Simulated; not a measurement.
System: HfC, space group Fm-3m (No. 225) (one of a set of cubic test structures, which need not be the stable phase).

How it was computed, with a development build: equation of state of a cubic crystal from periodic Kohn-Sham density functional theory without spin, third-order Birch-Murnaghan fit to the free energies; pressure corrected for the finite basis. Level: HSE06.

structure type rock salt; atoms in cell 2; space group number 225; lattice centring face-centred primitive; k mesh 4×4×4; occupation method Fermi–Dirac; occupation width 0.1 eV; wave cutoff 420 eV; datasets soft-1 PAW; density tolerance 1e-10 eV; bands 19; density cutoff ratio 4; search for lower states default; exchange singularity Wigner-Seitz.

What does the calculation give for the energy above the lowest point against volume? The volume takes the values 11.56, 11.94, 12.32, 12.69, 13.07 Å³/atom.

A third-order Birch–Murnaghan fit gives V0 = 12.51 Å³/atom, B0 = 227 GPa and B′ = 3.7. The energy above the lowest point is 55.6 meV/atom at volume 11.56 Å³/atom and 14.8 meV/atom at 13.07 Å³/atom; the lowest computed point is at volume 12.69 Å³/atom (0.0 meV/atom), and no other minimum shows among the points.

| volume (Å³/atom) | energy above the lowest point (meV/atom) |
| --- | --- |
| 11.56 | 55.6 |
| 11.94 | 17.9 |
| 12.32 | 0.4 |
| 12.69 | 0.0 |
| 13.07 | 14.8 |

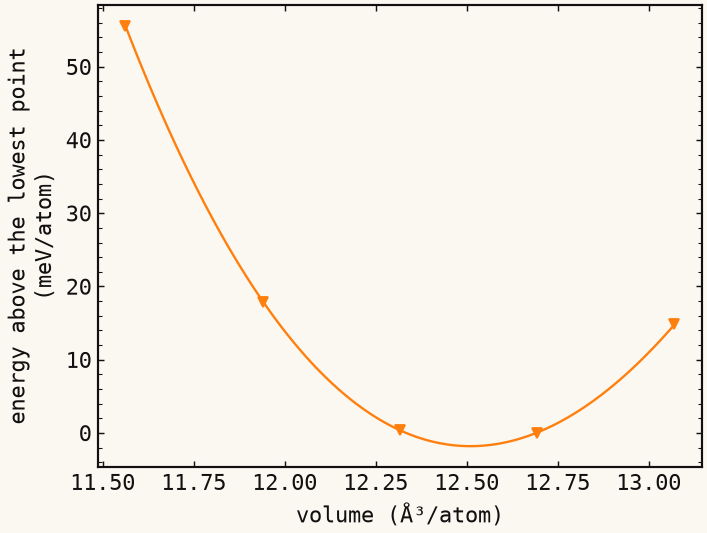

Limits of the calculation: coarse k-mesh, values are not converged in k.
